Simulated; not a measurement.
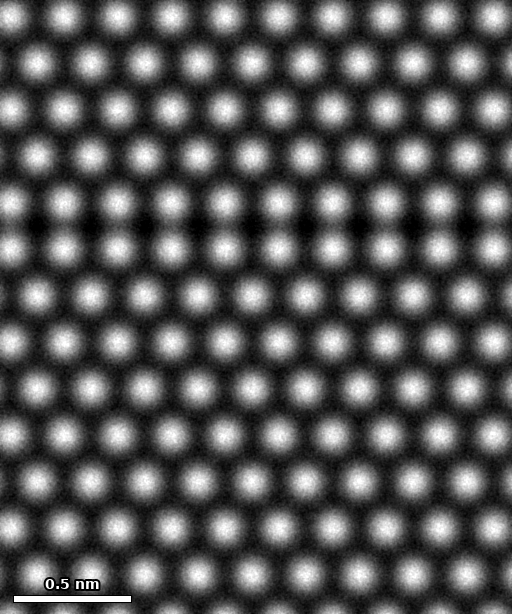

iDPC-like image of Mo (Fd-3m, No. 227) along [111]. Simulated as the projected potential of neutral atoms (B = 0.5 Å²) blurred by a 1.11 Å probe, the thin-sample limit of integrated differential phase contrast. Shot noise was added.

One planar defect was built into the perfect crystal by geometry alone, without relaxation. Host structure: a calculation's starting geometry; the starting structure was generated, so it need not be a known form of this composition.

### Where does the periodic pattern break, and how?

A planar fault (a stacking fault) runs horizontally about 10 Å below the top edge. The part above it is shifted along the boundary by 1/2 of the 2.31 Å repeat of the rows (1.2 Å to the right, the same as to the left); both parts keep the same orientation.

Run time: the run behind this (2 atoms in its input) needed 19 s on one thread of Intel Xeon Platinum 8259CL (Skylake/Cascade Lake). The host was shared, so the time is rough. The program was a development build.
